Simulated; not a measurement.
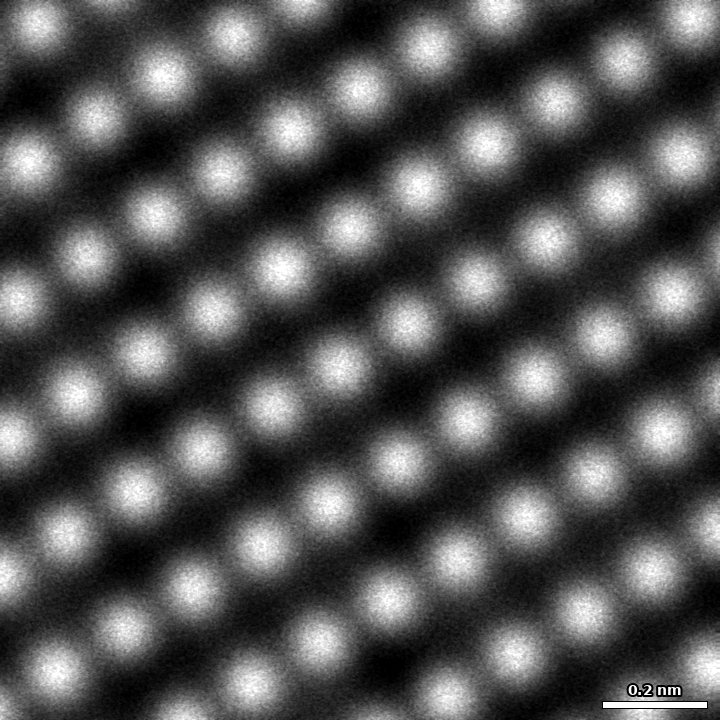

Dark-field STEM-like image of Ir (Im-3m, No. 229) along [110]. Simulation: incoherent imaging, intensity Z^1.8 per atom, probe width 0.99 Å, thin sample. Shot noise, a slight drift and the speckle of an amorphous layer were added. Atomic positions: the geometry given to an electronic-structure calculation, possibly off equilibrium; the starting structure was generated, so it need not be a known form of this composition.

### Interpret the image.

The columns repeat on a rectangular net of 1.55 × 2.20 Å (plane group p2mm). All columns are alike (Ir). The shortest distance between visible columns is 1.55 Å in projection. Along the beam the structure repeats every 4.40 Å (by the cell; the image doesn't show it).

Time and hardware: the PBE single point behind this needed 12 s (wall time) on 2 threads (processor not recorded). The program was a development build.
